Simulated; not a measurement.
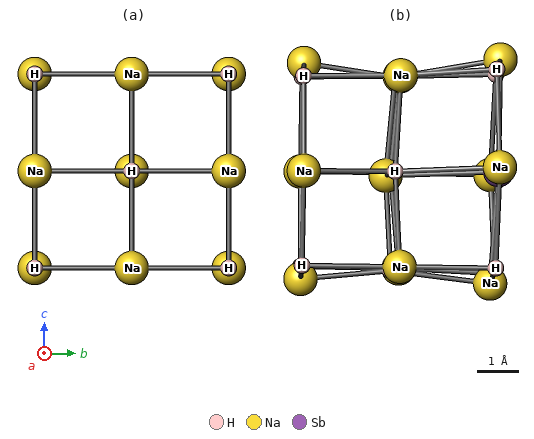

Left: perfect NaH. Right: the same region with a pair of point defects, after relaxing the atoms in a supercell of 64 sites. A ball-and-stick model of the atoms within 4.6 Å of one point, seen along the a axis.

All numbers below come from DFT, PBEsol, PAW, plane waves. Settings: plane-wave cutoff 420 eV; k-point mesh 1 × 1 × 1; mesh shifted by (0.25, 0.25, 0.25); collinear spin. Fermi-Dirac smearing of 0.01 eV. A uniform background neutralises the charged cell. The axes drawn are those of the host's conventional cell.

**Which defect is it?**

A hydrogen atom is replaced by antimony and a hydrogen atom is taken out (a vacancy), the two sites 4.8 Å apart.

The charge state of the cell is +1.

**How does the lattice respond?**

In the host the H atom has 6 Na at 2.40 Å; the Sb atom ends with 6 Na at 2.77 to 2.79 Å. Around the empty H site the host had 6 Na at 2.40 Å; after relaxation the nearest atoms are 2 Na at 1.97 to 2.08 Å. Of the host's atoms, a sodium atom moves furthest from its site, by 0.46 Å. The Sb atom itself moves about 0.07 Å from where it was put, the exact value depending on how a shift of the host is counted. The cell's net moment is 2.00 μB.

Limits of the set-up: the cell is charged, on a uniform background, and energies carry no finite-size correction.

Timing: the PBEsol relaxation behind this (63 atoms in its input) needed 5.2 s of wall time on one NVIDIA GB200 GPU, with 8 threads of Arm Neoverse V2. The command was `dft run in.yaml --threads 8 --pin off --max-ram 118750MiB --runs-dir r --events-out ev --progress --plain --backend cuda --devices 0, --max-vram 170GiB`. The machine was shared, and the program was a development build.
